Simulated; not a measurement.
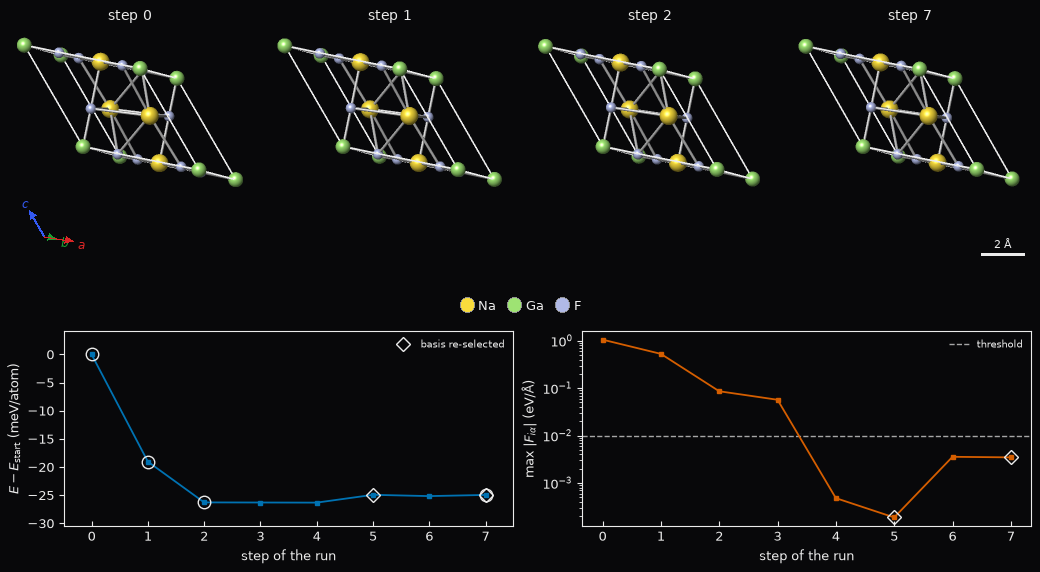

Frames of a relaxation of solid Na3GaF6 (built on the K3RuF6-139 type type), marked on the history of the run. Style: ball-and-stick. Shown: the cell of the calculation, from a free direction.

Level of theory: DFT, PBEsol, plane waves, PAW.

Input file:
```yaml
crystal:
  lattice:
    - [-2.88242999, 2.88242999, 4.13928576]
    - [2.88242999, -2.88242999, 4.13928576]
    - [2.88242999, 2.88242999, -4.13928576]
  atoms:
    - { symbol: Na, position: [0.25, 0.75, 0.5] }
    - { symbol: Na, position: [0.75, 0.25, 0.5] }
    - { symbol: Na, position: [0.5, 0.5, 0.0] }
    - { symbol: Ga, position: [0.0, 0.0, 0.0] }
    - { symbol: F, position: [0.22746541, 0.22746541, 0.0] }
    - { symbol: F, position: [0.22374833, 0.77625167, 0.0] }
    - { symbol: F, position: [0.77253459, 0.77253459, 0.0] }
    - { symbol: F, position: [0.22374833, 0.22374833, 0.44749666] }
    - { symbol: F, position: [0.77625167, 0.77625167, 0.55250334] }
    - { symbol: F, position: [0.77625167, 0.22374833, 0.0] }
kpoints:
  mp_grid: { grid: [6, 6, 6] }
hamiltonian:
  xc: pbesol
scf:
  occupations: { method: fermi_dirac, width: 0.03 }
relax:
  f_tol: 0.01
  cell: {}
  max_steps: 120
```

Command:
```bash
dft run input.yaml --threads 4 --pin off --max-ram 4608MiB --backend cpu --events-out ev --progress --plain --runs-dir out
```

Question: What happens along the run?

Answer: Over 5 accepted moves (7 points after the start) the energy falls by 24.9 meV per atom. Largest force component: 1.1 eV/Å at the start, 0.0035 eV/Å at the end. Pressure: 1.85 GPa at the start and −0.02 GPa at the end. The SCF was repeated twice at an unchanged geometry on a basis and grid sized afresh for the cell, which shifted the energy by 1.4 meV per atom at most. The largest moves relative to the cell, 0.077 Å, are those of F6, F8, F9 and F10. F8 goes along [1 1 2]. Na and Ga stay in place. Cell: a = b = c 5.810 → 5.717 Å (−1.6 %), α 120.5° → 120.0°, β 120.5° → 120.0°, γ 89.1° → 90.0°. Volume −3.9 %. Among the contacts that change: Na3–F5 2.256 → 2.157 Å, Na3–F10 2.252 → 2.156 Å, Ga4–F10 1.824 → 1.886 Å, Na1–F10 2.913 → 2.862 Å. The space group (tolerance 0.01 Å) goes from I4/mmm (No. 139) to Fm-3m (No. 225). The run took 32 s on 4 threads of AMD EPYC 7R43 64-Core Processor (Zen 3), with other jobs on the host, peak memory 0.61 GiB. Energy changes below include the shifts from bases selected anew. From step 0 to 1: F atoms move most (0.04 Å), volume −1.9 %, energy −19.0 meV per atom. From step 1 to 2: F atoms move most (0.04 Å), volume −2.2 %, energy −7.2 meV per atom. From step 2 to 7: energy +1.3 meV per atom.
